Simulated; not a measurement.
Given this structure, the geometry relaxed with DFT PBE, scalar-relativistic, plane waves, PAW; the starting structure was generated, so it need not be a known form of this composition, written in its standard cell:

Space group R-3c:H (No. 167). a = 7.538 Å, b = 7.538 Å, c = 8.307 Å, α = 90.00°, β = 90.00°, γ = 120.00°
```json
{"atom": "Al", "site": "6b", "symmetry": "-3.", "x": "0.0000", "y": "0.0000", "z": "0.0000"}
{"atom": "Al", "site": "18e", "symmetry": ".2", "x": "0.3333", "y": "0.3926", "z": "0.4167"}
```

Question: What does the kinematic electron diffraction pattern along [001] look like at 200 kV (B = 0.8 Å²)?

Answer: The spots form a hexagonal net with both shortest vectors at d = 3.77 Å, 60.0° apart. They are 1 1 0 and -1 2 0. The pattern has symmetry 6mm. The lattice centring (R) removes all reflections that break −h + k + l = 3n; reflections such as 2 -4 0, 2 2 0, 4 -2 0 are allowed by the space group alone, but for these atoms absent or too weak to see.

Strongest reflections with d > 1.16 Å, one of each family (|F|² from tabulated Gaussian fits of the electron scattering factors, times a small damping for the curvature of the Ewald sphere):

```csv
hkl,d (Å),I (strongest = 100)
3 0 0,2.176,100
6 -3 0,1.256,4
5 -1 0,1.425,3
2 -1 0,3.769,3
```

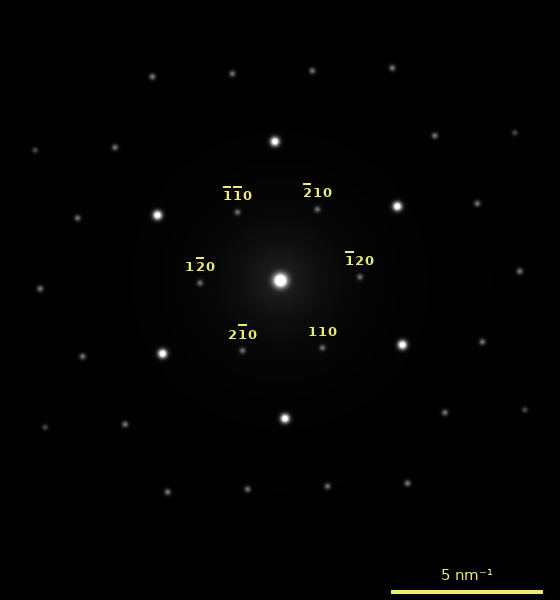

Calculated pattern, seen from the source side with [001] pointing towards the source.

Cost: the PBE cell relaxation behind this (8 atoms in its input) took 76 s on one thread (processor not recorded). The program was a development build.
